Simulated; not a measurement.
**PtS₂: density, localisation and related maps**

Input file:

```
crystal:
  lattice:
    - [3.6059312036, 0.0, 0.0]
    - [-1.8029656018, 3.0766778587, 0.0]
    - [0.0, 0.0, 5.122711055]
  atoms:
    - { symbol: Pt, position: [0.0, 0.0, 0.0] }
    - { symbol: S, position: [0.3346053222, 0.6692106443, 0.2367993083] }
    - { symbol: S, position: [0.6653946778, 0.3307893557, 0.7632006917] }
kpoints:
  mp_grid: { grid: [6, 6, 4] }
  band_path:
    path:
      - [0.0, 0.0, 0.0]
      - [0.5, 0.0, 0.0]
      - [0.3333333333, 0.3333333333, 0.0]
      - [0.0, 0.0, 0.5]
      - [0.5, 0.0, 0.5]
      - [0.3333333333, 0.3333333333, 0.5]
      - [0.0, 0.25, 0.3333333333]
      - [0.0, 0.169271, 0.184896]
      - [0.283854, -0.002604, -0.294271]
    npoints: 1
hamiltonian:
  xc: hse06
scf:
  occupations: { method: fixed }
  n_extra_bands: 4
output:
  forces: true
  stress: true
  eigenvalues: true
  write_density: true
  write_potential: true
  elf: true
  volumetric_format: npy
```

Run with:

```sh
dft run input.yaml --threads 4 --pin off --max-ram 4608MiB --backend cpu --events-out ev --progress --plain --runs-dir out
```

Below, planes, directions and counts refer to the conventional cell (a = 6.15 Å, b = 3.61 Å, c = 5.12 Å, α = 90.00°, β = 90.00°, γ = 90.00°).

Space group C2/m; started from the 1T (CdI2) bulk prototype, which need not be the ambient phase; changed on purpose from its base cell (uniaxial x strain +1.5%); not relaxed (largest force 0.4 eV/Å); computed pressure about −2 GPa in this cell.

Level of theory: DFT, HSE06, plane waves, PAW.

Core electrons are frozen (PAW), and the valence fields are smoothed inside the atomic spheres.

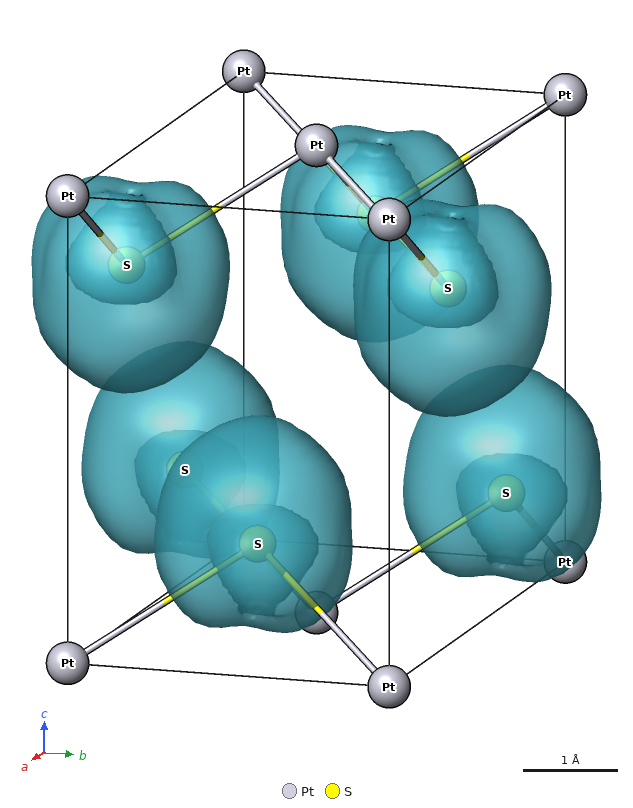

Figure 1. Isosurface of the electron localisation function at 0.7 (cyan), seen slightly off an axis. Only the valence region is drawn (cores and ρ < 0.01 e/Å³ removed). Sticks mark near contacts.

**Where are the electrons localised?**

The ELF exceeds this value in four regions wrapped around S (the valence shell of each), counted in one cell of 6 atoms. Regions shared between cells count once. Along the contacts the grid gives the following. Pt–S (2.39 Å): the ELF peaks at about 0.90 in the valence shell of S, 0.8 Å from its nucleus, and is about 0.50 at the midpoint.

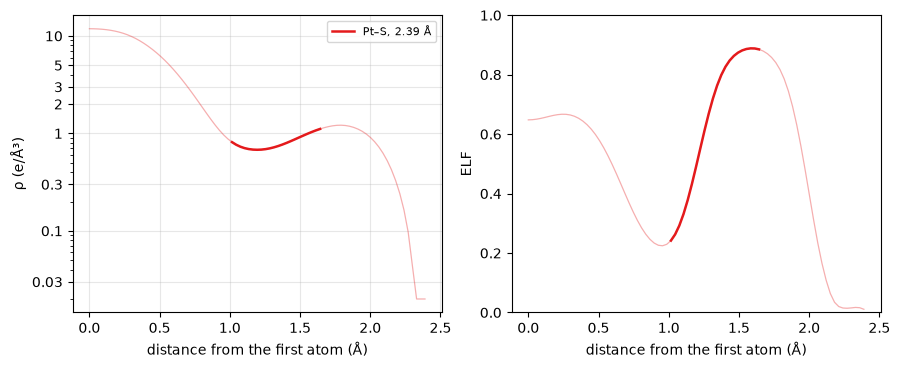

Figure 2. Valence pseudo-density and ELF along straight lines between neighbouring atoms. Thin, pale parts lie inside the atomic spheres.

**What can be read from the curves?**

Pt–S (2.39 Å): ρ at the midpoint is about 0.68 e/Å³; the ELF peaks at about 0.90 in the valence shell of S, 0.8 Å from its nucleus, and is about 0.50 at the midpoint.

**Does the calculation make it a metal, or give it a gap?**

It is gapped, with a Kohn–Sham gap of 1.2 eV at the computed k-points, an upper bound to the gap of this method.

The HSE06 single point behind this (3 atoms in its input) took 2.4 min of wall time on 4 threads of Intel Xeon at 2.5 GHz (Skylake/Cascade Lake), with a peak memory of 1.7 GiB. The host was shared with other jobs. The program was a development build.
